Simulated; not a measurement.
Geometry relaxation of BiS2 (part 3 of 3)

Continued. System: BiS2 (I-42d, 6 atoms in the cell). Method: DFT, PBEsol, plane waves, PAW, no spin polarisation; cutoff 420 eV, 6×6×6 k-mesh, Fermi–Dirac smearing of 0.03 eV. The structure was built on a prototype by a generator.

Geometry of the input (Å; fractional positions):
```
-2.9343  2.9343  4.3300
2.9343  -2.9343  4.3300
2.9343  2.9343  -4.3300
Bi 0.0000  0.0000  0.0000
Bi 0.7500  0.2500  0.5000
S  0.3750  0.2218  0.3468
S  0.9718  0.6250  0.8468
S  0.7782  0.1250  0.1532
S  0.8750  0.0282  0.6532
```

Trajectory as extended XYZ, continued:
```
6
Lattice="-3.1475 3.1475 3.6327 3.1475 -3.1475 3.6327 3.1475 3.1475 -3.6327" Properties=species:S:1:pos:R:3:forces:R:3 step=14 energy=-28022.57694 pressure_GPa=0.32
Bi    0.0000    0.0000    0.0000    0.0000   0.0000   0.0000
Bi    0.0000    3.1475    1.8163    0.0000   0.0000   0.0000
S     1.9473    1.5737    0.9082    0.1832   0.0000   0.0000
S     1.5737    5.0948    2.7245    0.0000   0.1832   0.0000
S    -1.5737    1.2002    2.7245    0.0000  -0.1832   0.0000
S    -1.9473    4.7212    0.9082   -0.1832   0.0000   0.0000
6
Lattice="-3.1576 3.1576 3.4239 3.1576 -3.1576 3.4239 3.1576 3.1576 -3.4239" Properties=species:S:1:pos:R:3:forces:R:3 step=15 energy=-28022.70439 pressure_GPa=1.00
Bi    0.0000    0.0000    0.0000    0.0000   0.0000   0.0000
Bi    0.0000    3.1576    1.7119    0.0000   0.0000   0.0000
S     2.0096    1.5788    0.8560    0.2314   0.0000   0.0000
S     1.5788    5.1672    2.5679    0.0000   0.2314   0.0000
S    -1.5788    1.1481    2.5679    0.0000  -0.2314   0.0000
S    -2.0096    4.7365    0.8560   -0.2314   0.0000   0.0000
6
Lattice="-3.1976 3.1976 3.2121 3.1976 -3.1976 3.2121 3.1976 3.1976 -3.2121" Properties=species:S:1:pos:R:3:forces:R:3 step=16 energy=-28022.81214 pressure_GPa=0.81
Bi    0.0000    0.0000    0.0000    0.0000   0.0000   0.0000
Bi    0.0000    3.1976    1.6061    0.0000   0.0000   0.0000
S     2.0931    1.5988    0.8030    0.0785   0.0000   0.0000
S     1.5988    5.2908    2.4091    0.0000   0.0785   0.0000
S    -1.5988    1.1045    2.4091    0.0000  -0.0785   0.0000
S    -2.0931    4.7965    0.8030   -0.0785   0.0000   0.0000
6
Lattice="-3.3156 3.3156 3.1837 3.3156 -3.3156 3.1837 3.3156 3.3156 -3.1837" Properties=species:S:1:pos:R:3:forces:R:3 step=17 energy=-28022.72819 pressure_GPa=-4.14 accepted=F
Bi    0.0000    0.0000    0.0000    0.0000   0.0000   0.0000
Bi    0.0000    3.3156    1.5918    0.0000   0.0000   0.0000
S     2.1650    1.6578    0.7959   -0.3237   0.0000   0.0000
S     1.6578    5.4805    2.3878    0.0000  -0.3237   0.0000
S    -1.6578    1.1506    2.3878    0.0000   0.3237   0.0000
S    -2.1650    4.9733    0.7959    0.3237   0.0000   0.0000
6
Lattice="-3.2409 3.2409 3.1270 3.2409 -3.2409 3.1270 3.2409 3.2409 -3.1270" Properties=species:S:1:pos:R:3:forces:R:3 step=18 energy=-28022.83927 pressure_GPa=0.03
Bi    0.0000    0.0000    0.0000    0.0000   0.0000   0.0000
Bi    0.0000    3.2409    1.5635    0.0000   0.0000   0.0000
S     2.1269    1.6204    0.7818   -0.0711   0.0000   0.0000
S     1.6204    5.3678    2.3453    0.0000  -0.0711   0.0000
S    -1.6204    1.1139    2.3453    0.0000   0.0711   0.0000
S    -2.1269    4.8613    0.7818    0.0711   0.0000   0.0000
6
Lattice="-3.2985 3.2985 3.0189 3.2985 -3.2985 3.0189 3.2985 3.2985 -3.0189" Properties=species:S:1:pos:R:3:forces:R:3 step=19 energy=-28022.91157 pressure_GPa=-0.05
Bi    0.0000    0.0000    0.0000    0.0000   0.0000   0.0000
Bi    0.0000    3.2985    1.5095    0.0000   0.0000   0.0000
S     2.1242    1.6493    0.7547   -0.1507   0.0000   0.0000
S     1.6493    5.4227    2.2642    0.0000  -0.1507   0.0000
S    -1.6493    1.1743    2.2642    0.0000   0.1507   0.0000
S    -2.1242    4.9478    0.7547    0.1507   0.0000   0.0000
6
Lattice="-3.3820 3.3820 2.8572 3.3820 -3.3820 2.8572 3.3820 3.3820 -2.8572" Properties=species:S:1:pos:R:3:forces:R:3 step=20 energy=-28023.13564 pressure_GPa=0.31
Bi    0.0000    0.0000    0.0000    0.0000   0.0000   0.0000
Bi    0.0000    3.3820    1.4286    0.0000   0.0000   0.0000
S     2.1081    1.6910    0.7143   -0.4686   0.0000   0.0000
S     1.6910    5.4901    2.1429    0.0000  -0.4686   0.0000
S    -1.6910    1.2739    2.1429    0.0000   0.4686   0.0000
S    -2.1081    5.0730    0.7143    0.4686   0.0000   0.0000
6
Lattice="-3.5254 3.5254 2.6673 3.5254 -3.5254 2.6673 3.5254 3.5254 -2.6673" Properties=species:S:1:pos:R:3:forces:R:3 step=21 energy=-28023.50589 pressure_GPa=1.11
Bi    0.0000    0.0000    0.0000    0.0000   0.0000   0.0000
Bi    0.0000    3.5254    1.3337    0.0000   0.0000   0.0000
S     2.0150    1.7627    0.6668   -0.3337   0.0000   0.0000
S     1.7627    5.5403    2.0005    0.0000  -0.3337   0.0000
S    -1.7627    1.5104    2.0005    0.0000   0.3337   0.0000
S    -2.0150    5.2881    0.6668    0.3337   0.0000   0.0000
6
Lattice="-3.5783 3.5783 2.8531 3.5783 -3.5783 2.8531 3.5783 3.5783 -2.8531" Properties=species:S:1:pos:R:3:forces:R:3 step=22 energy=-28023.10462 pressure_GPa=2.01 accepted=F
Bi    0.0000    0.0000    0.0000    0.0000   0.0000   0.0000
Bi    0.0000    3.5783    1.4265    0.0000   0.0000   0.0000
S     1.8126    1.7891    0.7133    1.2285   0.0000   0.0000
S     1.7891    5.3909    2.1398    0.0000   1.2285   0.0000
S    -1.7891    1.7656    2.1398    0.0000  -1.2285   0.0000
S    -1.8126    5.3674    0.7133   -1.2285   0.0000   0.0000
6
Lattice="-3.5431 3.5431 2.7672 3.5431 -3.5431 2.7672 3.5431 3.5431 -2.7672" Properties=species:S:1:pos:R:3:forces:R:3 step=23 energy=-28023.56119 pressure_GPa=-0.95
Bi    0.0000    0.0000    0.0000    0.0000   0.0000   0.0000
Bi    0.0000    3.5431    1.3836    0.0000   0.0000   0.0000
S     1.9792    1.7715    0.6918   -0.1059   0.0000   0.0000
S     1.7715    5.5223    2.0754    0.0000  -0.1059   0.0000
S    -1.7715    1.5638    2.0754    0.0000   0.1059   0.0000
S    -1.9792    5.3146    0.6918    0.1059   0.0000   0.0000
6
Lattice="-3.5586 3.5586 2.7165 3.5586 -3.5586 2.7165 3.5586 3.5586 -2.7165" Properties=species:S:1:pos:R:3:forces:R:3 step=24 energy=-28023.57322 pressure_GPa=0.03
Bi    0.0000    0.0000    0.0000    0.0000   0.0000   0.0000
Bi    0.0000    3.5586    1.3583    0.0000   0.0000   0.0000
S     1.9612    1.7793    0.6791    0.0425   0.0000   0.0000
S     1.7793    5.5197    2.0374    0.0000   0.0425   0.0000
S    -1.7793    1.5974    2.0374    0.0000  -0.0425   0.0000
S    -1.9612    5.3378    0.6791   -0.0425   0.0000   0.0000
6
Lattice="-3.5440 3.5440 2.7267 3.5440 -3.5440 2.7267 3.5440 3.5440 -2.7267" Properties=species:S:1:pos:R:3:forces:R:3 step=25 energy=-28023.57549 pressure_GPa=0.18
Bi    0.0000    0.0000    0.0000    0.0000   0.0000   0.0000
Bi    0.0000    3.5440    1.3633    0.0000   0.0000   0.0000
S     1.9686    1.7720    0.6817   -0.0110   0.0000   0.0000
S     1.7720    5.5126    2.0450    0.0000  -0.0110   0.0000
S    -1.7720    1.5754    2.0450    0.0000   0.0110   0.0000
S    -1.9686    5.3160    0.6817    0.0110   0.0000   0.0000
6
Lattice="-3.5489 3.5489 2.7284 3.5489 -3.5489 2.7284 3.5489 3.5489 -2.7284" Properties=species:S:1:pos:R:3:forces:R:3 step=26 energy=-28023.57559 pressure_GPa=-0.00
Bi    0.0000    0.0000    0.0000    0.0000   0.0000   0.0000
Bi    0.0000    3.5489    1.3642    0.0000   0.0000   0.0000
S     1.9666    1.7744    0.6821    0.0007   0.0000   0.0000
S     1.7744    5.5155    2.0463    0.0000   0.0007   0.0000
S    -1.7744    1.5822    2.0463    0.0000  -0.0007   0.0000
S    -1.9666    5.3233    0.6821   -0.0007   0.0000   0.0000
6
Lattice="-3.5489 3.5489 2.7284 3.5489 -3.5489 2.7284 3.5489 3.5489 -2.7284" Properties=species:S:1:pos:R:3:forces:R:3 step=27 energy=-28023.67815 pressure_GPa=1.08
Bi    0.0000    0.0000    0.0000    0.0000   0.0000   0.0000
Bi    0.0000    3.5489    1.3642    0.0000   0.0000   0.0000
S     1.9666    1.7744    0.6821   -0.0011   0.0000   0.0000
S     1.7744    5.5155    2.0463    0.0000  -0.0011   0.0000
S    -1.7744    1.5822    2.0463    0.0000   0.0011   0.0000
S    -1.9666    5.3233    0.6821    0.0011   0.0000   0.0000
6
Lattice="-3.5830 3.5830 2.7194 3.5830 -3.5830 2.7194 3.5830 3.5830 -2.7194" Properties=species:S:1:pos:R:3:forces:R:3 step=28 energy=-28023.69507 pressure_GPa=0.27
Bi    0.0000    0.0000    0.0000    0.0000   0.0000   0.0000
Bi    0.0000    3.5830    1.3597    0.0000   0.0000   0.0000
S     1.9647    1.7915    0.6799   -0.0047   0.0000   0.0000
S     1.7915    5.5477    2.0396    0.0000  -0.0047   0.0000
S    -1.7915    1.6184    2.0396    0.0000   0.0047   0.0000
S    -1.9647    5.3746    0.6799    0.0047   0.0000   0.0000
6
Lattice="-3.5960 3.5960 2.7161 3.5960 -3.5960 2.7161 3.5960 3.5960 -2.7161" Properties=species:S:1:pos:R:3:forces:R:3 step=29 energy=-28023.69646 pressure_GPa=-0.03
Bi    0.0000    0.0000    0.0000    0.0000   0.0000   0.0000
Bi    0.0000    3.5960    1.3581    0.0000   0.0000   0.0000
S     1.9640    1.7980    0.6790   -0.0061   0.0000   0.0000
S     1.7980    5.5600    2.0371    0.0000  -0.0061   0.0000
S    -1.7980    1.6320    2.0371    0.0000   0.0061   0.0000
S    -1.9640    5.3940    0.6790    0.0061   0.0000   0.0000
6
Lattice="-3.5970 3.5970 2.7144 3.5970 -3.5970 2.7144 3.5970 3.5970 -2.7144" Properties=species:S:1:pos:R:3:forces:R:3 step=30 energy=-28023.69649 pressure_GPa=0.01
Bi    0.0000    0.0000    0.0000    0.0000   0.0000   0.0000
Bi    0.0000    3.5970    1.3572    0.0000   0.0000   0.0000
S     1.9631    1.7985    0.6786    0.0011   0.0000   0.0000
S     1.7985    5.5600    2.0358    0.0000   0.0011   0.0000
S    -1.7985    1.6339    2.0358    0.0000  -0.0011   0.0000
S    -1.9631    5.3955    0.6786   -0.0011   0.0000   0.0000
6
Lattice="-3.5970 3.5970 2.7144 3.5970 -3.5970 2.7144 3.5970 3.5970 -2.7144" Properties=species:S:1:pos:R:3:forces:R:3 step=31 energy=-28023.69690 pressure_GPa=0.01
Bi    0.0000    0.0000    0.0000    0.0000   0.0000   0.0000
Bi    0.0000    3.5970    1.3572    0.0000   0.0000   0.0000
S     1.9631    1.7985    0.6786    0.0011   0.0000   0.0000
S     1.7985    5.5600    2.0358    0.0000   0.0011   0.0000
S    -1.7985    1.6339    2.0358    0.0000  -0.0011   0.0000
S    -1.9631    5.3955    0.6786   -0.0011   0.0000   0.0000
```

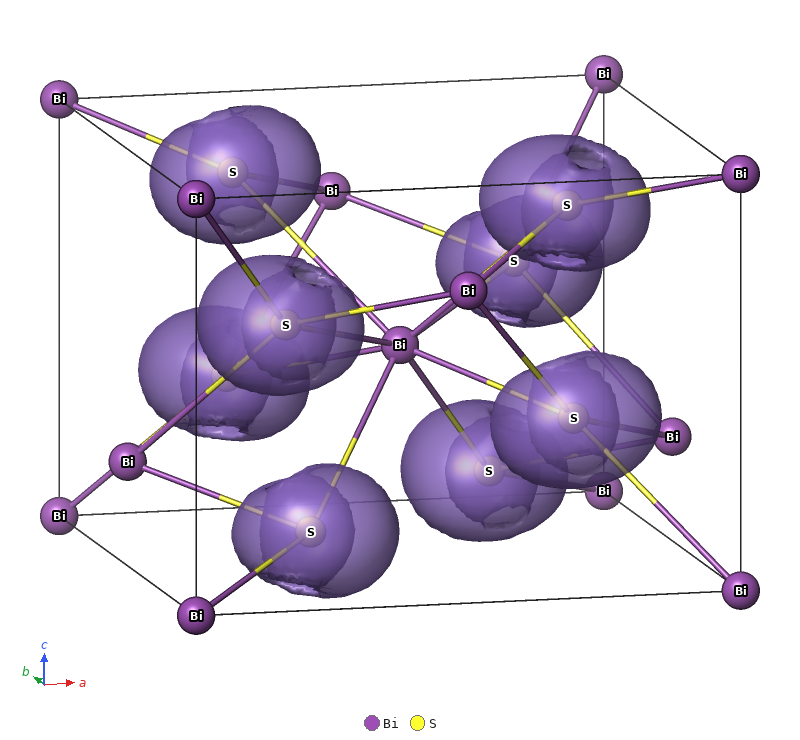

Fig. 1: Isosurface of the ELF at 0.8 (purple), seen slightly off an axis. Only the valence region is drawn (cores and ρ < 0.01 e/Å³ removed). Sticks mark near contacts. The outline is the cell set on symmetry axes. Profiles from the grid: Bi–S (2.75 Å): the ELF peaks at about 0.85 in the valence shell of S, 0.8 Å from its nucleus, and drops to about 0.30 between the two atoms. Bi–S (3.17 Å): the ELF peaks at about 0.85 in the valence shell of S, 0.8 Å from its nucleus, and drops to about 0.20 between the two atoms. The plotted fields are those of the smooth pseudo-waves, so they aren't physical inside the PAW spheres.

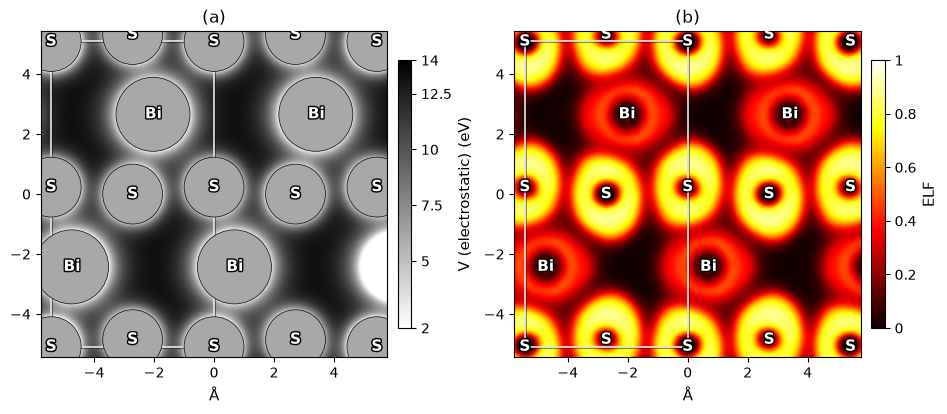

Fig. 2: (a) electrostatic potential (local pseudopotential plus Hartree) felt by an electron; (b) ELF on the (110) plane of the conventional cell. Grey discs, where drawn, cover atomic cores. Atoms in the plane: Bi and S. Bi–S (2.75 Å): the ELF peaks at about 0.85 in the valence shell of S, 0.8 Å from its nucleus, and drops to about 0.30 between the two atoms. Bi–S (3.17 Å): the ELF peaks at about 0.85 in the valence shell of S, 0.8 Å from its nucleus, and drops to about 0.20 between the two atoms. The strong features right at Bi lie inside the PAW spheres (semicore, d or f shells) and say nothing about bonding. Outside the cores the potential energy rises away from the atoms and is highest about 2.1 Å from the nearest atoms; outside the discs it spans about 11 eV, and its zero is arbitrary.

Key numbers:

| quantity | value |
| --- | --- |
| outcome | converged |
| space group (tolerance 0.01 Å) | I-42d (122) |
| electrons treated | 54 |
| free energy | −28023.6969 eV |
| Fermi energy | 8.852 eV |
| band gap | none (metallic) |
| pressure | 0.01 GPa |
| final volume | 140.48 Å³ |
| largest force (length of the vector) at the end | 0.001 eV/Å |
| final cell | a = 5.766 Å, b = 5.766 Å, c = 5.766 Å, α = 102.81°, β = 102.81°, γ = 123.83° |
| hardware | 2 threads of Intel Xeon @ 2.70GHz, 189 GiB of memory available, shared host |
| wall time | 3.3 min (CPU time 6.4 min) |
| peak memory | 0.51 GiB |

Notes:

Spin–orbit coupling is left out, which matters for Bi.
